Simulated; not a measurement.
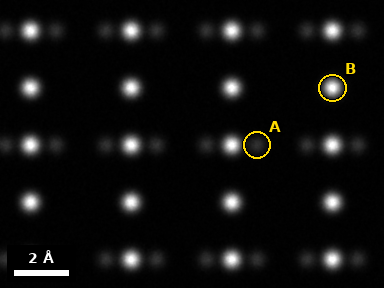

Dark-field STEM-like image of ThAs (P4_2/mmc, No. 131) along [101]. Simulation: incoherent imaging, intensity Z^1.7 per atom, probe width 0.50 Å, thin sample. Shot noise was added. Structure used: the geometry relaxed at fixed volume with DFT PBEsol, scalar-relativistic, plane waves, PAW; the starting structure was generated, so it need not be a known form of this composition.

```xyz
4
Lattice="4.1704 0.0000 0.0000 0.0000 4.1704 0.0000 0.0000 0.0000 7.7111" Properties=species:S:1:pos:R:3 pbc="T T T"
Th    0.0000    2.0852    0.0000
Th    2.0852    0.0000    3.8556
As    0.0000    0.0000    1.9278
As    0.0000    0.0000    5.7833
```

Assign the marked columns.

Answer. A: As (1 As per 8.77 Å along the beam; about 20 % of the brightest peak). B: Th (1 Th per 8.77 Å along the beam; the brightest kind). Brightness is counted from the darkest point of the image.

Cost: the PBEsol fixed-volume relaxation behind this (4 atoms in its input) took 17 s of wall time on 4 threads (processor not recorded). The program was a development build.
